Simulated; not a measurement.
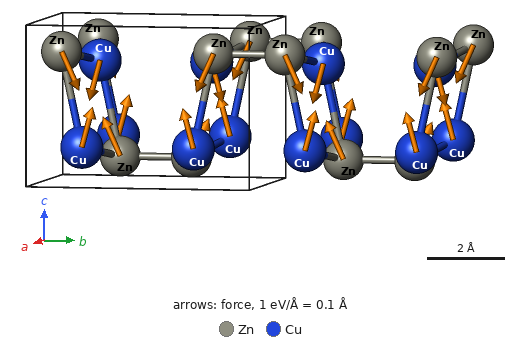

Starting geometry of solid ZnCu (built on the random type) (coarse preliminary run) with the computed forces as orange arrows. Style: ball-and-stick. Shown: the cell of the calculation, repeated 1 × 2 × 1 with one cell outlined, from a free direction.

Case: random cell with space group Pmmn (No. 59).

Method: DFT PBE, scalar-relativistic, plane waves, PAW.

Input
```yaml
crystal:
  lattice:
    - [4.5742984524, 0.0, 0.0]
    - [0.0, 5.9744360998, 0.0]
    - [0.0, 0.0, 4.2462325044]
  atoms:
    - { symbol: Zn, position: [0.5, 0.3403666449, 0.1596333551] }
    - { symbol: Zn, position: [0.5, 0.6596333551, 0.1596333551] }
    - { symbol: Zn, position: [0.0, 0.1596333551, 0.8403666449] }
    - { symbol: Zn, position: [0.0, 0.8403666449, 0.8403666449] }
    - { symbol: Cu, position: [0.0, 0.25, 0.25] }
    - { symbol: Cu, position: [0.0, 0.75, 0.25] }
    - { symbol: Cu, position: [0.5, 0.25, 0.75] }
    - { symbol: Cu, position: [0.5, 0.75, 0.75] }
basis:
  ecutwfc: 420
kpoints:
  mp_grid: { grid: [4, 4, 4] }
hamiltonian:
  xc: pbe
scf:
  occupations: { method: gaussian, width: 0.1 }
  lower_state_search: "off"
output:
  forces: true
  stress: true
  eigenvalues: true
relax:
  adjacent_minimum: "off"
  f_tol: 0.04
  max_steps: 70
  cell: { stress_tol: 0.4 }
```

Command:
```bash
dft run input.yaml --threads 1 --pin off --max-ram 2560MiB --backend cpu --events-out ev --progress --plain --runs-dir out
```

**What follows when this structure is relaxed?**

It isn't relaxed: the largest force vector, on Zn atoms, is 11.34 eV/Å. The final displacements follow the starting forces only in part (cosine between the two patterns 0.60). The largest moves relative to the cell, 0.63 Å, are those of Cu5, Cu6, Cu7 and Cu8. Cu5 goes along +c. Largest moves by element: Cu 0.63 Å, Zn 0.49 Å. Cell: a 4.574 → 4.403 Å (−3.7 %), b 5.974 → 5.210 Å (−12.8 %), c 4.246 → 5.073 Å (+19.5 %). Volume +0.3 %. Among the contacts that change: Zn1–Zn2 4.067 → 2.605 Å, Zn1–Cu7 1.821 → 2.572 Å, Zn1–Zn2 (another image) 1.907 → 2.605 Å, Cu5–Cu7 3.121 → 2.545 Å. New near contacts form: Cu5–Cu7 (3.12 → 2.54 Å), Cu6–Cu8 (3.12 → 2.54 Å), Zn1–Zn2 (4.07 → 2.60 Å), Zn3–Zn4 (4.07 → 2.60 Å). Bond angles that change, for instance: Zn4–Cu6–Zn4 150.6° → 180.0°, Cu8–Zn2–Cu8 150.6° → 180.0°, Cu6–Zn2–Cu6 147.7° → 121.8°. The space group (tolerance 0.01 Å) goes from Pmmn (No. 59) to Pmma (No. 51). Over 9 accepted moves (12 points after the start) the energy falls by 1684 meV per atom. The largest force component goes from 11 to 0.009 eV/Å. The pressure goes from 52.16 to 0.11 GPa. The line search rejected the trial step at point 6 of the run, counted from 0. At 2 points the geometry stayed and the basis and grid were re-selected for the new cell (energy shift of 10.3 meV per atom at most each time). The run took of the order of 8 core-minutes on a shared host.

Limits of the set-up: the k-point mesh may be coarse for a cell with partly filled bands.
